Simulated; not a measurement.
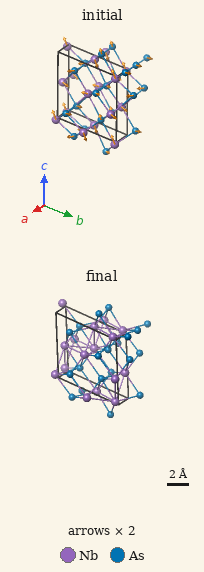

The structure of solid NbAs (built on the rock salt type) (coarse preliminary run) before (top) and after (bottom) a relaxation, at one scale. The orange arrows give the displacements (the part carried along by the change of the cell is left out), magnified 2 times.

The picture is a ball-and-stick view of the cell of the calculation, seen slightly off an axis.

Method: DFT r2SCAN, scalar-relativistic, plane waves, PAW.

Input
```yaml
crystal:
  lattice:
    - [-2.6124564022, -0.0260648861, -2.7071885633]
    - [-2.5473990845, -5.2122357363, 2.5900014733]
    - [-2.5980636441, 5.3150300682, 2.7449255775]
  atoms:
    - { symbol: Nb, position: [0.4811873561, 0.9894043676, 0.4762602642] }
    - { symbol: Nb, position: [-0.0281802512, 0.507959898, 0.5503723601] }
    - { symbol: Nb, position: [0.9939636037, 0.9734681313, 0.9582933224] }
    - { symbol: Nb, position: [0.5129763335, 0.5341362084, 1.0307944358] }
    - { symbol: As, position: [-0.0303383543, 0.7326710341, 0.2399499716] }
    - { symbol: As, position: [0.5403285935, 0.2380839796, 0.2125246289] }
    - { symbol: As, position: [0.4991045534, 0.7358688284, 0.7051509052] }
    - { symbol: As, position: [0.0309581653, 0.2884075526, 0.8266541117] }
basis:
  ecutwfc: 500
kpoints:
  mp_grid: { grid: [6, 4, 4] }
hamiltonian:
  xc: r2scan
scf:
  occupations: { method: gaussian, width: 0.1 }
output:
  forces: true
  stress: true
  eigenvalues: true
relax:
  adjacent_minimum: "off"
  f_tol: 0.015
  max_steps: 120
  cell: { stress_tol: 0.15 }
```

Launched with:
```bash
dft run input.yaml --threads 1 --pin off --max-ram 3072MiB --backend cpu --events-out ev --progress --plain --runs-dir out
```

**Summarise the run.**

The run was cut off at its time limit before the relaxation converged, so the last structure is only a point on the way. After 4 geometry steps the energy has fallen by 479 meV per atom. Largest force component: 5.4 eV/Å at the start, 0.8 eV/Å at the end. Pressure: 7.65 GPa at the start and 3.04 GPa at the end. Nb3 moves most relative to the cell: 0.53 Å along [1 −1 3]. Largest moves by element: Nb 0.53 Å, As 0.44 Å. Cell: a 3.762 → 3.567 Å (−5.2 %), b 6.353 → 6.566 Å (+3.3 %), c 6.522 → 6.452 Å (−1.1 %), α 109.7° → 113.6°, β 91.8° → 89.7°, γ 90.5° → 90.1°. Volume −5.6 %. Among the contacts that change: Nb1–Nb3 3.916 → 3.190 Å, Nb1–Nb2 3.723 → 3.075 Å, Nb1–Nb3 (another image) 3.762 → 3.146 Å, As7–As8 3.853 → 3.252 Å. New near contacts form, among them: Nb1–Nb2 (3.72 → 3.08 Å), Nb1–Nb3 (3.92 → 3.19 Å). Bond angles that change, for instance: As6–Nb3–As7 176.7° → 145.0°, Nb1–As5–Nb4 175.6° → 144.5°, As6–Nb3–As7 174.6° → 145.3°. The space group stays P1 (No. 1).

Cost: the r2SCAN cell relaxation behind this (8 atoms in its input) was stopped at its time limit after 14 min of wall time on one thread of Arm Neoverse V2, with a peak memory of 0.89 GiB. The host was shared, and the program was a development build.
